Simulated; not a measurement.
## Single-point calculation, with input and output: Si$_{32}$C$_{33}$

Si$_{32}$C$_{33}$ (defect cell, 65 atoms in the cell), computed with DFT, r2SCAN, PAW, plane waves.

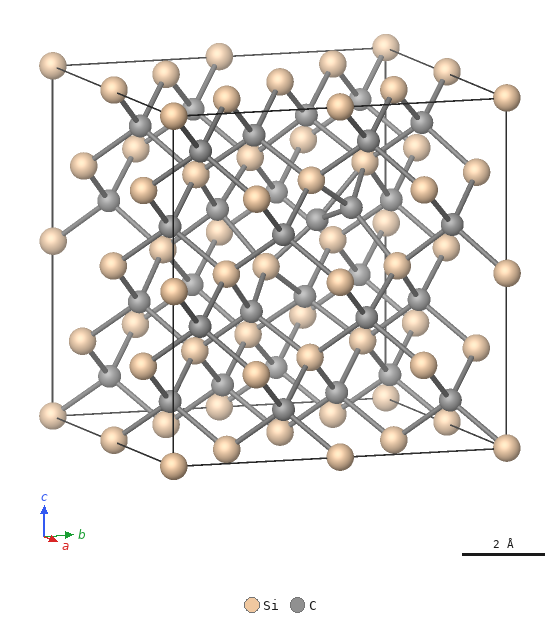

**Figure 1.** The structure as given in the input (ball-and-stick view of the cell of the calculation, seen slightly off an axis).

Input:
```yaml
crystal:
  lattice:
    - [8.713706, 0.000000, 0.000000]
    - [0.000000, 8.713706, 0.000000]
    - [0.000000, 0.000000, 8.713706]
  atoms:
    - { symbol: Si, position: [0.001518, 0.000638, 0.000764] }
    - { symbol: Si, position: [0.002571, 0.001116, 0.500063] }
    - { symbol: Si, position: [0.002546, 0.500030, 0.001260] }
    - { symbol: Si, position: [0.002702, 0.500345, 0.500542] }
    - { symbol: Si, position: [0.500007, 0.003121, 0.003217] }
    - { symbol: Si, position: [0.501649, 0.000583, 0.501255] }
    - { symbol: Si, position: [0.501714, 0.501128, 0.000661] }
    - { symbol: Si, position: [0.471316, 0.470199, 0.470400] }
    - { symbol: Si, position: [0.250583, 0.249987, 0.999312] }
    - { symbol: Si, position: [0.245045, 0.242568, 0.498353] }
    - { symbol: Si, position: [0.251382, 0.750539, 0.002765] }
    - { symbol: Si, position: [0.254652, 0.749378, 0.501401] }
    - { symbol: Si, position: [0.751251, 0.250469, 0.000019] }
    - { symbol: Si, position: [0.751281, 0.249533, 0.500770] }
    - { symbol: Si, position: [0.751182, 0.752324, 0.000990] }
    - { symbol: Si, position: [0.764725, 0.757693, 0.499890] }
    - { symbol: Si, position: [0.250642, 0.999192, 0.250151] }
    - { symbol: Si, position: [0.251413, 0.002617, 0.750624] }
    - { symbol: Si, position: [0.245165, 0.498247, 0.242701] }
    - { symbol: Si, position: [0.254610, 0.501243, 0.749629] }
    - { symbol: Si, position: [0.751206, 0.999905, 0.250563] }
    - { symbol: Si, position: [0.751209, 0.000783, 0.752485] }
    - { symbol: Si, position: [0.751266, 0.500663, 0.249732] }
    - { symbol: Si, position: [0.764742, 0.499743, 0.757625] }
    - { symbol: Si, position: [0.999673, 0.249142, 0.249254] }
    - { symbol: Si, position: [0.001618, 0.249729, 0.750814] }
    - { symbol: Si, position: [0.001633, 0.750695, 0.249927] }
    - { symbol: Si, position: [0.005349, 0.751333, 0.751466] }
    - { symbol: Si, position: [0.500437, 0.245761, 0.245894] }
    - { symbol: Si, position: [0.501761, 0.248576, 0.749216] }
    - { symbol: Si, position: [0.501777, 0.749148, 0.248679] }
    - { symbol: Si, position: [0.497551, 0.757748, 0.757868] }
    - { symbol: C, position: [0.126402, 0.125464, 0.125645] }
    - { symbol: C, position: [0.123734, 0.123955, 0.626464] }
    - { symbol: C, position: [0.123723, 0.626347, 0.124154] }
    - { symbol: C, position: [0.128851, 0.625485, 0.625648] }
    - { symbol: C, position: [0.627131, 0.125591, 0.125728] }
    - { symbol: C, position: [0.627748, 0.125085, 0.625616] }
    - { symbol: C, position: [0.627754, 0.625438, 0.125260] }
    - { symbol: C, position: [0.523865, 0.604716, 0.604783] }
    - { symbol: C, position: [0.376362, 0.374116, 0.123981] }
    - { symbol: C, position: [0.367182, 0.362279, 0.624562] }
    - { symbol: C, position: [0.376805, 0.876365, 0.126833] }
    - { symbol: C, position: [0.375928, 0.880886, 0.625982] }
    - { symbol: C, position: [0.876094, 0.375686, 0.125271] }
    - { symbol: C, position: [0.877512, 0.375015, 0.625056] }
    - { symbol: C, position: [0.876913, 0.876351, 0.126406] }
    - { symbol: C, position: [0.882490, 0.880176, 0.628376] }
    - { symbol: C, position: [0.376387, 0.123864, 0.374320] }
    - { symbol: C, position: [0.376788, 0.126657, 0.876467] }
    - { symbol: C, position: [0.367365, 0.624360, 0.362468] }
    - { symbol: C, position: [0.375886, 0.625883, 0.881046] }
    - { symbol: C, position: [0.876117, 0.125111, 0.375798] }
    - { symbol: C, position: [0.876910, 0.126266, 0.876532] }
    - { symbol: C, position: [0.877505, 0.624996, 0.375252] }
    - { symbol: C, position: [0.882416, 0.628264, 0.880243] }
    - { symbol: C, position: [0.125231, 0.373839, 0.373969] }
    - { symbol: C, position: [0.126984, 0.376301, 0.875096] }
    - { symbol: C, position: [0.127088, 0.874898, 0.376463] }
    - { symbol: C, position: [0.128690, 0.876800, 0.876929] }
    - { symbol: C, position: [0.627131, 0.369606, 0.369788] }
    - { symbol: C, position: [0.627502, 0.377528, 0.872966] }
    - { symbol: C, position: [0.627500, 0.872911, 0.377607] }
    - { symbol: C, position: [0.624911, 0.882166, 0.882328] }
    - { symbol: C, position: [0.662189, 0.656886, 0.656873] }
  symmetry: { detect: false }
kpoints:
  mp_grid: { grid: [1, 1, 1], shift: [0.25, 0.25, 0.25] }
hamiltonian:
  xc: r2scan
scf:
  occupations: { method: fermi_dirac, width: 0.01 }
output:
  forces: true
  eigenvalues: true
  populations: true
  eigenstates: { kpoints: [[0.25, 0.25, 0.25]], e_range: [-6.0, 6.0], localisation: true }
```

Output:
```
Pseudopotentials: kind: paw
Functional definition: r2SCAN
  parameter k0 = 0.174
  parameter k1 = 0.065
  parameter a1 = 4.9479
  exchange = r2scan_x(k0 = k0, k1 = k1, a1 = a1)
  correlation = r2scan_c
Crystal: 65 atoms, lattice volume = 661.620 Å³
Basis set: ecut = 500 eV, 16831 PW (Γ), exchange–correlation on 256×256×256 points (64 copies of the dense FFT grid, shifted against one another)
Bands: 195, of which v1, the nominal top of the filled ones, is band 130 counted from 1 (129 counted from 0)
Symmetry: 1 space group operations
k-points: 1
Non-local potential: Si, projectors of the file, l = 0: 2, l = 1: 2, l = 2: 2
Non-local potential: C, projectors of the file, l = 0: 2, l = 1: 2, l = 2: 1
PAW form: soft (Blöchl's): semilocal exchange-correlation on the pseudo side does not see the compensation charge
PAW frozen core: Si, regenerated for the run's functional (the file was generated under x = pbe(κ = 0.804, μ = 0.2195149727645171), c = pbe(β = 0.06672455060314922))
PAW frozen core: C, regenerated for the run's functional (the file was generated under x = pbe(κ = 0.804, μ = 0.2195149727645171), c = pbe(β = 0.06672455060314922))
PAW one-centre angular grid: Si, 302 points (default); XC on 160 Gauss nodes
PAW one-centre angular grid: C, 302 points (default); XC on 239 of its mesh's 2573 points in the sphere
Initial density: superposition of atomic densities (neutral atoms: chi_scale 0, normalization atom), corrected by the library's trained network
Initial wavefunctions: pseudopotential atomic-orbital guess
Functional: x = r2scan, c = r2scan; τ floored in thin density (d = 2e-4 eV/Å³)
SCF iter   1: F=—  HF=-28765.995285 eV  |F-HF|=—  |Δ(HF+E_count)|=         —  Δρ=1.01e-2  dr2=6.10e-1  dr2_τ=6.63e0  ethr=1.77e-3  ⟨swp⟩=6.0  Hψ=906  notcnv=0  defer=34
preconditioner: auto → Resta (q_TF=auto, 2.335 Å⁻¹)  ε∞=4.3  [insulator: Δε(μ)=1.327 eV  Ē_g=12.800 eV  σ=0.010 eV  W_gap=1.00  n_scr=146 (ndim 8)  ℏωp=23.3 eV  f_vac=0.000  D(μ)=0.00/eV (n_scr^D=0)  ε∞_Penn≈4.3]
SCF iter   2: F=—  HF=-28767.398316 eV  |F-HF|=—  |Δ(HF+E_count)|=    1.40e0  Δρ=6.34e-3  dr2=1.87e-1  dr2_τ=5.59e-3  ethr=2.35e-4  ⟨swp⟩=2.0  Hψ=359  notcnv=0  defer=61
SCF iter   3: F=—  HF=-28767.380798 eV  |F-HF|=—  |Δ(HF+E_count)|=   1.75e-2  Δρ=1.26e-3  dr2=1.36e-2  dr2_τ=2.50e-3  ethr=7.18e-5  ⟨swp⟩=2.0  Hψ=268  notcnv=0  defer=61
SCF iter   4: F=—  HF=-28767.377917 eV  |F-HF|=—  |Δ(HF+E_count)|=   2.88e-3  Δρ=3.41e-4  dr2=6.27e-4  dr2_τ=1.09e-4  ethr=5.22e-6  ⟨swp⟩=3.0  Hψ=269  notcnv=0  defer=61
SCF iter   5: F=—  HF=-28767.380198 eV  |F-HF|=—  |Δ(HF+E_count)|=   2.28e-3  Δρ=1.28e-4  dr2=1.38e-4  dr2_τ=9.51e-6  ethr=2.41e-7  ⟨swp⟩=2.0  Hψ=266  notcnv=0  defer=61
SCF iter   6: F=—  HF=-28767.380226 eV  |F-HF|=—  |Δ(HF+E_count)|=   2.73e-5  Δρ=3.80e-5  dr2=1.28e-5  dr2_τ=1.85e-6  ethr=5.29e-8  ⟨swp⟩=2.0  Hψ=264  notcnv=0  defer=61
SCF iter   7: F=—  HF=-28767.380024 eV  |F-HF|=—  |Δ(HF+E_count)|=   2.02e-4  Δρ=8.82e-6  dr2=4.26e-7  dr2_τ=3.46e-8  ethr=4.92e-9  ⟨swp⟩=2.0  Hψ=264  notcnv=0  defer=61
SCF iter   8: F=-28767.380024 eV  HF=-28767.380024 eV  |F-HF|=1.75e-8  |Δ(HF+E_count)|=   1.42e-7  Δρ=2.06e-6  dr2=3.54e-8  dr2_τ=3.77e-9  ethr=3.85e-11  ⟨swp⟩=14.0  Hψ=1230  notcnv=0
SCF 1 converged in 8 iterations: F = -28767.380024 eV  dr2 = 3.54e-8
  greatest PAW one-centre occupation: 0.725 electrons in one spin orbital (limit 2), on the C atom at site 39 (counted from 0), in its partial waves of l = 0
```

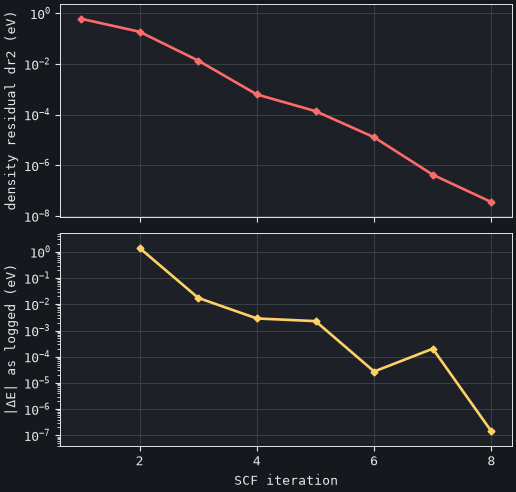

**Figure 2.** Convergence of the self-consistent field: density residual dr2 and size of the energy change against the SCF iteration. The residual falls at every step.

```
NSCF: frozen V_eff on 1 k-points
SCF converged after 8 iterations
Free energy (F): -28767.380024 eV
Harris-Foulkes:  -28767.380024 eV  (|F-HF|=1.75e-8)
Internal energy: -28767.380024 eV  (E = F + TS)
E sigma→0 (E₀):  -28767.380024 eV
Fermi energy:    11.288912 eV
--- Per-component energies (eV) ---
  E_band       = 848.922015
  E_kinetic    = 4465.800125
  E_local      = -3437.562929  (includes V_loc(G=0)·N_el)
  E_nonlocal   = 1644.843733
  E_hartree    = 1082.400410
  E_xc         = -3297.037396
  E_vxc        = -3870.913650  (∫ρ·V_xc dr)
  E_paw        = -19951.362257  (= ΣΔE_a)
  E_vpaw       = -300.436347  (= ΣTr[D̂ρ^β])
  E_aug_tail   = 0.000269  (compensation charges beyond the density's cutoff)
  E_vtau       = 182.392707  (kinetic-family band-sum trace: ∫τ·v_τ [+ j·A + Jᵃ·Aᵃ] dr)
  E_ewald      = -9271.198589
  E_core_change = -3.263389  (= ΣΔE_core)
  E_smearing   = -0.000000  (= −TS)
  E_closure    = -0.000000  (closes the sum)
  Σ components = -28767.380024   (vs F -28767.380024, Δ=0.00e0)
--- Forces (eV/Å), atoms counted from 1 ---
  atom   1  Si     0.00632751    -0.01085372    -0.00319915
  atom   2  Si     0.01137095    -0.01053090     0.07544261
  atom   3  Si     0.00452955     0.06114362    -0.00744039
  atom   4  Si     0.00150570    -0.00940804    -0.02382051
  atom   5  Si     0.08813044    -0.03563475    -0.02950906
  atom   6  Si    -0.00051323    -0.02261676     0.01494121
  atom   7  Si    -0.01525312     0.01148722    -0.01293104
  atom   8  Si     0.16412912     0.26729101     0.28098440
  atom   9  Si     0.02272757     0.01584007    -0.01799968
  atom  10  Si     0.03269972     0.05016555     0.10630596
  atom  11  Si     0.00879725    -0.00530542    -0.01461707
  atom  12  Si    -0.03841458     0.01502580    -0.02012556
  atom  13  Si    -0.00909842    -0.00149006     0.01214618
  atom  14  Si    -0.02309137     0.00780848    -0.00070356
  atom  15  Si     0.00608965     0.03411662    -0.00192569
  atom  16  Si    -0.07530733    -0.09212686     0.15980151
  atom  17  Si     0.01739952    -0.02129442     0.01956274
  atom  18  Si     0.00603752    -0.02048377    -0.00330634
  atom  19  Si     0.01774107     0.09904862     0.05219060
  atom  20  Si    -0.04353815    -0.02066522     0.00540602
  atom  21  Si     0.00279906     0.00922940    -0.00134693
  atom  22  Si     0.00320621     0.00901364     0.03333746
  atom  23  Si    -0.01740533    -0.00292131     0.01343095
  atom  24  Si    -0.08239942     0.16953397    -0.07832162
  atom  25  Si     0.00195784     0.02591258     0.02771831
  atom  26  Si     0.01743453     0.00736775    -0.01065476
  atom  27  Si     0.01585112    -0.01353885     0.00696147
  atom  28  Si    -0.00709676     0.02991977     0.02597803
  atom  29  Si     0.07627802     0.00228150     0.00446627
  atom  30  Si    -0.02559549     0.00651274    -0.01107646
  atom  31  Si    -0.02035879    -0.02244390     0.01436545
  atom  32  Si     0.19996881    -0.30035746    -0.30245400
  atom  33  C     -0.01109871    -0.00442587    -0.00932554
  atom  34  C     -0.00388537     0.00952824    -0.05465406
  atom  35  C      0.00486750    -0.05288923     0.00323882
  atom  36  C      0.01191624    -0.00853263    -0.00380442
  atom  37  C     -0.05484904     0.01230209     0.00235563
  atom  38  C     -0.00411565     0.00947475    -0.01550281
  atom  39  C     -0.00814885    -0.00832907     0.00571750
  atom  40  C     -0.01858136    -0.05199665    -0.04371574
  atom  41  C     -0.01839699    -0.01493494    -0.02187709
  atom  42  C     -0.00811934    -0.04704744    -0.11215133
  atom  43  C     -0.01772062     0.00615438     0.00116847
  atom  44  C     -0.02169473     0.06142618     0.01896740
  atom  45  C      0.01225535    -0.01113899    -0.00383057
  atom  46  C      0.02610904    -0.00520189     0.01954222
  atom  47  C     -0.00035216    -0.00107761     0.00729311
  atom  48  C      0.01115607     0.00765024    -0.08609409
  atom  49  C     -0.02894112    -0.01438467    -0.02670280
  atom  50  C     -0.01687613     0.01267992     0.00724708
  atom  51  C     -0.02693730    -0.09901198    -0.05619826
  atom  52  C     -0.01262916     0.01506771     0.06058464
  atom  53  C      0.00982255    -0.00162907    -0.01798330
  atom  54  C     -0.00082628     0.00564341    -0.00977764
  atom  55  C      0.02562258     0.01150443    -0.01061269
  atom  56  C      0.01523366    -0.08939923     0.00980840
  atom  57  C     -0.02724723    -0.02181725    -0.02745701
  atom  58  C     -0.01389065    -0.02374340     0.01691554
  atom  59  C     -0.02068491     0.02284995    -0.02775977
  atom  60  C     -0.01701825    -0.00203399    -0.00429173
  atom  61  C     -0.11270476    -0.00507338    -0.00806018
  atom  62  C      0.01220451    -0.02327841     0.02670282
  atom  63  C      0.00706883     0.02977992    -0.01796662
  atom  64  C     -0.04518359     0.07476364     0.07723351
  atom  65  C      0.00667817    -0.02491494    -0.01261932
  max |Σ_I F_I| component: 5.85e-5 eV/Å
--- Band table (eV) ---
  k-point 0: bands = ["-7.1294", "-6.2750", "-5.6261", "-5.6166", "-5.3143", "-4.8416", "-4.8355", "-4.6290", "-4.1630", "-4.0541", "-4.0384", "-3.7860", "-3.4447", "-3.4300", "-3.4272", "-3.3851", "-3.3497", "-3.1617", "-3.0614", "-3.0131", "-2.6993", "-2.4188", "-2.4172", "-2.2866", "-2.1178", "-2.0853", "-1.9843", "-1.9084", "-1.8814", "-1.8753", "-1.8280", "-1.8086", "0.2748", "0.8805", "1.0452", "1.0774", "1.5109", "1.7149", "1.7830", "1.8218",
      "1.9242", "1.9961", "2.0183", "2.0375", "2.0721", "2.0730", "2.0978", "2.1286", "2.4384", "2.5365", "2.5799", "2.6481", "2.6689", "2.6805", "3.5935", "3.6417", "3.8915", "3.9611", "4.0524", "4.0795", "4.1164", "4.1415", "4.2010", "4.2320", "4.2772", "4.3041", "4.5147", "4.5635", "4.5719", "4.9430", "5.0658", "5.2344", "5.2550", "5.5388", "5.5633", "5.6773", "5.7156", "5.7459", "5.7833", "5.8092",
      "5.8543", "5.8589", "5.9161", "5.9277", "5.9513", "5.9901", "6.0177", "6.2345", "6.2556", "6.3351", "6.3881", "6.4970", "6.5150", "6.7797", "6.8591", "6.8594", "6.9481", "7.0060", "7.0282", "7.0722", "7.2310", "7.2534", "7.3520", "7.3801", "7.3897", "7.4223", "7.4308", "7.4495", "7.4829", "7.5086", "7.5228", "7.7310", "7.7972", "7.8831", "7.9321", "8.0710", "8.0760", "8.1570", "8.2695", "8.3888",
      "8.3936", "8.4325", "8.4879", "8.7148", "8.7972", "8.8447", "9.0933", "9.1939", "9.2121", "10.6785", "11.9007", "11.9200", "12.1946", "12.5179", "13.2703", "13.4950", "13.6381", "13.9988", "14.1619", "14.2124", "14.2916", "14.2937", "14.3575", "14.3775", "14.5070", "14.7550", "15.0994", "15.2274", "15.2316", "15.2625", "15.3244", "15.3291", "15.3621", "15.4333", "15.4676", "15.4718", "15.5636", "15.6385", "15.6649", "15.7657",
      "15.8394", "16.1964", "16.2824", "16.4112", "16.4733", "16.5713", "16.7481", "16.7878", "16.8806", "17.2291", "17.2694", "17.3480", "17.3894", "17.4498", "17.4931", "17.5380", "17.5561", "17.5594", "17.6223", "17.6709", "17.6970", "17.7007", "17.7427", "17.7824", "17.8292", "17.9199", "17.9445", "17.9711", "18.0135", "18.0516", "18.1014", "18.1317", "18.1745", "18.1916", "18.2430"]
--- Löwdin populations: 65 sites ---
  site symbol       q [e]
     0     Si      2.8957
     1     Si      2.8881
     2     Si      2.8883
     3     Si      2.8964
     4     Si      2.8906
     5     Si      2.8977
     6     Si      2.8979
     7     Si      2.8799
     8     Si      2.8960
     9     Si      2.8827
    10     Si      2.8901
    11     Si      2.8850
    12     Si      2.8969
    13     Si      2.8868
    14     Si      2.8888
    15     Si      2.8603
    16     Si      2.8959
    17     Si      2.8900
    18     Si      2.8829
    19     Si      2.8851
    20     Si      2.8968
    21     Si      2.8887
    22     Si      2.8870
    23     Si      2.8605
    24     Si      2.8974
    25     Si      2.8975
    26     Si      2.8976
    27     Si      2.8885
    28     Si      2.8904
    29     Si      2.8942
    30     Si      2.8939
    31     Si      2.8080
    32      C      5.0229
    33      C      5.0350
    34      C      5.0349
    35      C      5.0159
    36      C      5.0320
    37      C      5.0225
    38      C      5.0226
    39      C      4.3802
    40      C      5.0250
    41      C      4.9970
    42      C      5.0243
    43      C      5.0226
    44      C      5.0221
    45      C      5.0239
    46      C      5.0204
    47      C      5.0155
    48      C      5.0251
    49      C      5.0242
    50      C      4.9970
    51      C      5.0225
    52      C      5.0222
    53      C      5.0204
    54      C      5.0236
    55      C      5.0153
    56      C      5.0236
    57      C      5.0245
    58      C      5.0245
    59      C      5.0261
    60      C      5.0428
    61      C      5.0199
    62      C      5.0200
    63      C      5.0442
    64      C      4.7549
  spilling = 0.010679 (of n_electrons = 260.000000)
```

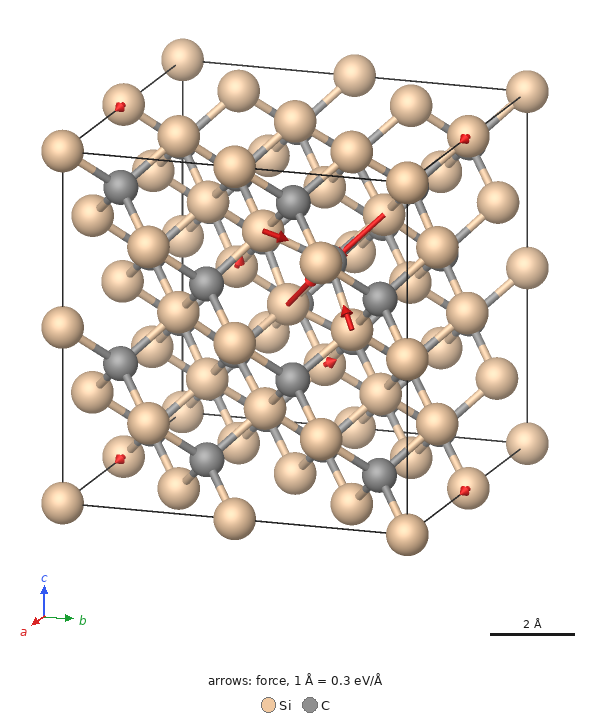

**Figure 3.** Forces on the atoms as red arrows (ball-and-stick view of the cell of the calculation, seen slightly off an axis); the smallest are left out. The largest act on Si32 (0.47 eV/Å); Si8 (0.42 eV/Å); Si16, Si24 (0.20 eV/Å). Atoms are counted from 1 in the order of the input and aren't labelled in the picture. 

Results in brief:

| quantity | value |
| --- | --- |
| outcome | converged |
| electrons treated | 260 |
| free energy | −28767.3800 eV |
| Fermi energy | 11.289 eV |
| largest force (length of the vector) | 0.471 eV/Å |
| hardware | 1 × NVIDIA GB300, 8 threads of Arm Neoverse-V2, shared host |
| wall time | 3.4 s (CPU time 8.5 s) |
| peak memory | 2.6 GiB |

The k-point mesh may be coarse for a cell of this size, so the results may not be converged.
